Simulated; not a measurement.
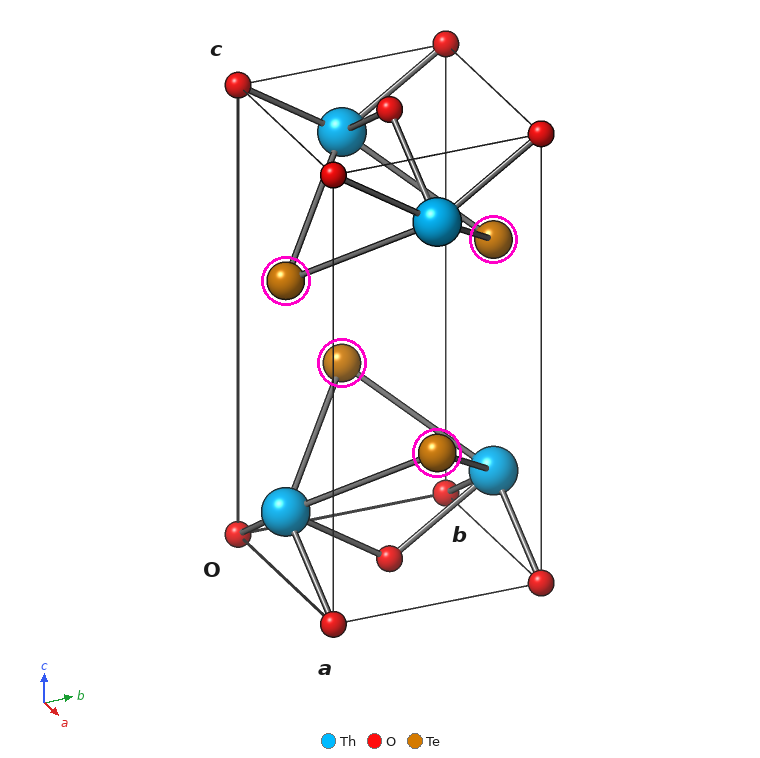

Crystal: ThTeO, the end point of a relaxation at fixed volume with the program, DFT PBE, spin-orbit coupling, plane waves, PAW. One unit cell; the ringed atoms, with their copies on corners, edges and faces, form one crystallographic orbit. Geometry calculated from the standardised cell; symmetry tolerance 0.002 Å.

a = 4.034 Å, b = 4.034 Å, c = 8.793 Å, α = 90.00°, β = 90.00°, γ = 90.00°; space group P4/nmm, No. 129, origin choice 1.

> Which Wyckoff position do the ringed atoms fill?

Te on 2c, site symmetry 4mm: 16 operations a cell over 8 that keep the site give 2 atoms, with 1 free parameter.

> One of them lies at (1/2, 0, 0.664). List the coordinates of all.

(1/2, 0, 0.664); (0, 1/2, 0.336).

Run time: the PBE fixed-volume relaxation with spin-orbit coupling behind this (6 atoms in its input) needed 2.1 min of wall time on 8 threads (processor not recorded). The program was a development build.
